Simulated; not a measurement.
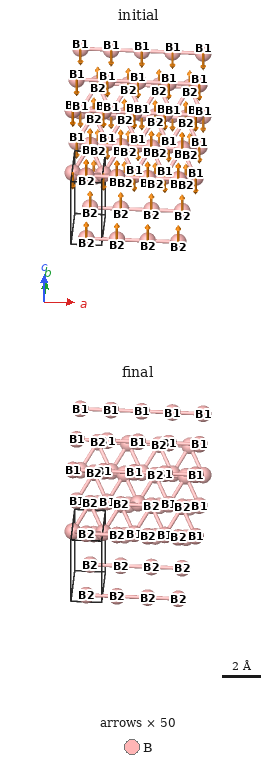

The structure of a crystal of B (a generated structure, set up in Pmmn) before (top) and after (bottom) a relaxation, at one scale. The orange arrows give the displacements (the part carried along by the change of the cell is left out), 50 times their true length.

The picture is a ball-and-stick view of the cell of the calculation, repeated 4 × 3 × 2 with one cell outlined, seen from a free direction.

Theory: DFT PBE, scalar-relativistic, plane waves, PAW. (plane-wave cutoff 420 eV; k-point mesh 34 × 20 × 14; occupations gaussian; smearing width 0.1 eV; no spin polarisation; cell and atoms relaxed; force threshold 0.01 eV/Å; at most 80 steps)

Describe what moved and what it gained.

The largest moves relative to the cell, 0.022 Å, are those of B1 and B2. B1 goes along −c. The drawn cell changes as follows: a unchanged at 1.624 Å, b 2.888 → 2.866 Å (−0.8 %), c 4.002 → 3.922 Å (−2.0 %); the volume changes by −2.7 %. The space group stays Pmmn (No. 59). Over 7 accepted moves (9 points after the start) the energy falls by 1.7 meV per atom. Largest force component: 0.12 eV/Å at the start, 0.00019 eV/Å at the end. Pressure: −0.26 GPa at the start and −0.01 GPa at the end. At 2 points the geometry stayed and the basis and grid were re-selected for the new cell (energy shift of 0.3 meV per atom at most each time). The run took 4.8 min on 1 thread of Arm Neoverse N1 (shared host), peak memory 0.57 GiB.
